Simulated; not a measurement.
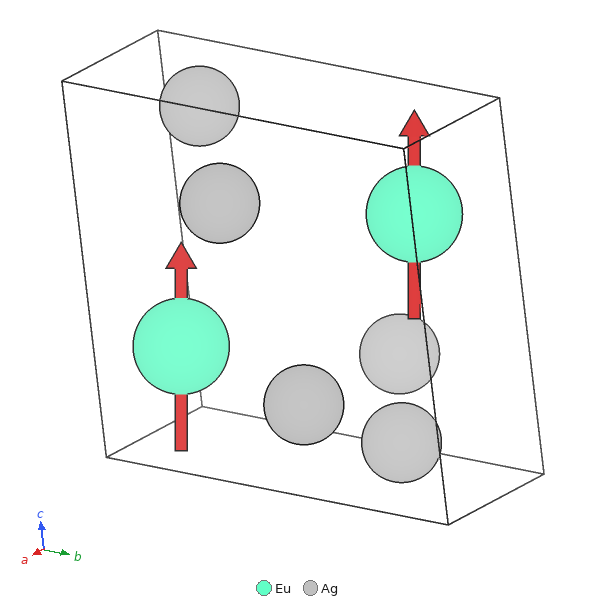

View slightly off an axis, drawn as a spheres-only model. The box is the cell (the run's own, in a reduced setting); atoms on or close to its faces, edges and corners are drawn wherever they repeat. Arrows are the site magnetic moments above 0.25 μB; longer means larger, and red and blue are up and down (without spin-orbit coupling the axis itself is arbitrary).

This is the lowest state found for EuAg₂. Setup: unnamed code, DFT, PAW plane waves, PBE+U; a basis cut at 420 eV, k-points about 0.38 Å⁻¹ apart, Methfessel-Paxton smearing of 0.064 eV, U = 4.05 eV and J = 0.76 eV on Eu f, collinear spins.

**Describe the spin arrangement.**

Ferromagnetic (within this cell). Site moments: 2 Eu +6.9 μB. The net spin moment of the whole cell is 14.2 μB, including what lies between the atoms and on sites without an arrow.

About the cell: it is a known structure type with the cell strained and the atoms shaken on purpose, and it is unrelaxed. The program was used for an electronic-structure calculation on it.

At this level of theory the cell isn't at rest (force components up to 0.9 eV/Å), so its distances can differ from those at equilibrium, the more so the softer the solid, and its magnetic state may change on relaxation.

Time and hardware: the run behind this (6 atoms in its input) took 82 s of wall time on one thread (processor not recorded). The program was a development build.
